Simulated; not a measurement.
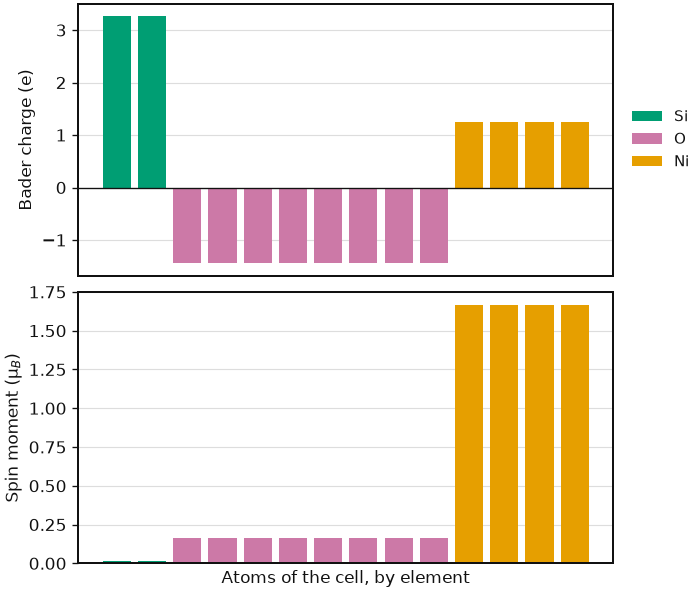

Bader charges of the atoms (positive: electrons lost), with their spin moments below.

System: SiNi2O4, space group Fd-3m, 14 atoms in the cell, a structure borrowed from another compound.

Computed with an electronic-structure code: DFT with PBE, PAW plane waves, Ueff = 3.32 eV on Ni d, spin-polarised, 4×4×4 k mesh, Fermi-Dirac smearing of 0.1 eV.

Q: Which way does charge flow, and how much?

A: The Bader charges are Si +3.26 e, Ni +1.25 e and O −1.44 e. Summed over the cell, Si gives up most (6.5 e) and O takes most (11.5 e).

Q: Which atoms carry the moments, and how are they ordered?

A: The largest moments sit on Ni, up to 1.7 μB, all parallel; the cell's net moment is 8.0 μB.

The structure was built from a prototype or by substitution, so it need not be a known phase. The atoms aren't at rest in this cell (largest force 1.7 eV/Å), so the relaxed material can differ. The cell is at 10 GPa in this functional.

Run time: the run behind this (14 atoms in its input) took 1.7 min on 2 threads (processor not recorded). The program was a development build.
